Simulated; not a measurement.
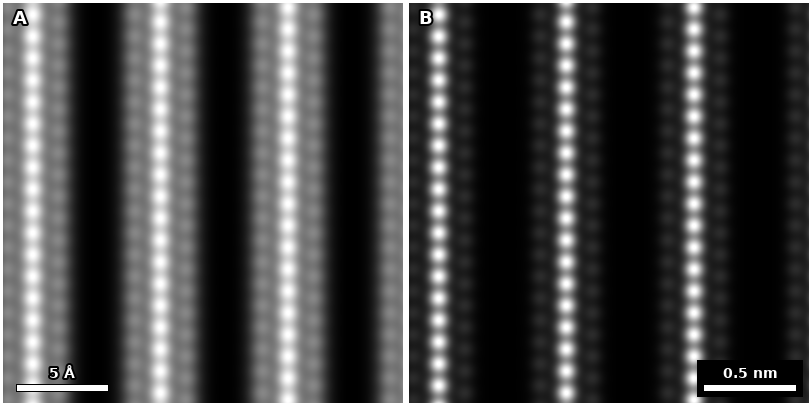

Two simulated images of the same area of SnS2 (R-3m, No. 166) along [310], with a probe of 0.86 Å. One is incoherent Z contrast (Z^1.7 per atom), the other the projected potential of neutral atoms blurred by the probe (iDPC-like, thin sample). Brightness is counted from the darkest point of the image. Atomic positions: coordinates from a relaxation with the program, DFT PBE, scalar-relativistic, plane waves, PAW; the starting structure was generated, so it need not be a known form of this composition.

### Which panel is which, and how can one tell?

B is the Z-contrast image and A the potential image. The columns of 1 S per repeat reach about 17 % of the brightest peak (1 Sn) in B but about 51 % in A, mainly since the potential grows much more slowly with atomic number.

Timing: the PBE cell relaxation behind this (3 atoms in its input) took 52 s of wall time on one thread of Intel Xeon Platinum 8375C (Ice Lake), with a peak memory of 0.48 GiB. The host was shared, and the program was a development build.
